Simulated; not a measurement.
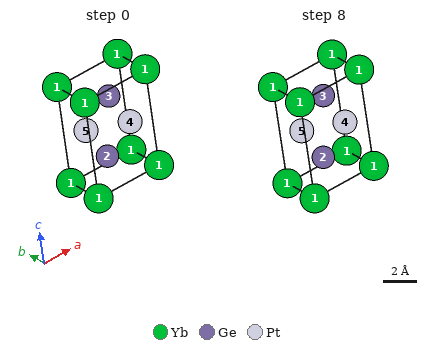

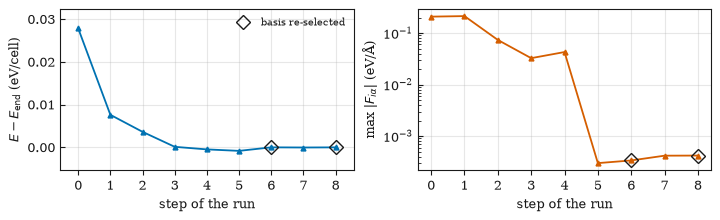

First and last geometry of a relaxation of a crystal of YbGe2Pt2 (a generated structure, set up in I4/mmm), with the history of the run. The picture is a spheres-only view of the cell of the calculation, seen slightly off an axis.

Level of theory: DFT, PAW plane waves, r2SCAN.

Input
```yaml
crystal:
  lattice:
    - [0.0, 4.333955, 0.0]
    - [4.333955, 0.0, 0.0]
    - [2.166977, 2.166977, -5.058692]
  atoms:
    - { symbol: Yb, position: [0.0, 0.0, 0.0] }
    - { symbol: Ge, position: [0.375, 0.375, 0.25] }
    - { symbol: Ge, position: [0.625, 0.625, 0.75] }
    - { symbol: Pt, position: [0.75, 0.25, 0.5] }
    - { symbol: Pt, position: [0.25, 0.75, 0.5] }
  symmetry: { tolerance: 0.0003 }
kpoints:
  mp_grid: { grid: [5, 5, 5], shift: [0, 0, 0] }
magnetization:
  spin_polarized: false
scf:
  occupations: { method: tetrahedron_uncorrected }
hamiltonian:
  pseudopotentials: { kind: paw }
  xc: r2scan
basis:
  ecutwfc: 500
output:
  forces: true
  stress: true
  eigenvalues: true
  write_density: true
  write_potential: true
  elf: true
  volumetric_format: npy
relax:
  max_steps: 40
  cell: {}
```

Launched with:
```bash
dft run input.yaml --threads 1 --pin off --max-ram 2560MiB --backend cpu --events-out ev --progress --plain --runs-dir out
```

**Read the history and describe the run.**

It converged. The largest moves relative to the cell, 0.058 Å, are those of Ge2 and Ge3. Ge2 goes along [1 1 −2]. Pt and Yb stay in place. The volume changes by −3.2 %, with a = b 4.334 → 4.240 Å (−2.2 %), c 5.915 → 5.933 Å (+0.3 %), α 68.5° → 69.1°, β 68.5° → 69.1°. Near-neighbour distances that change, for instance: Yb1–Ge2 3.794 → 3.897 Å, Ge2–Ge3 2.529 → 2.444 Å, Yb1–Ge2 (another image) 3.315 → 3.237 Å, Yb1–Pt4 3.331 → 3.323 Å. The space group stays I4/mmm (No. 139). After 6 accepted moves (8 points after the start) the energy has fallen by 27.9 meV per cell of the calculation. The largest force component goes from 0.21 to 0.00042 eV/Å. The pressure goes from −2.10 to 0.00 GPa. At 2 points the geometry stayed and the basis and grid were re-selected for the new cell (energy shift of 0.8 meV per cell of the calculation at most each time). Cost: 2.5 min on 1 thread of Arm Neoverse V2, with other jobs on the host, peak memory 0.63 GiB.

Limits of the set-up: 4f states are treated without a Hubbard U.
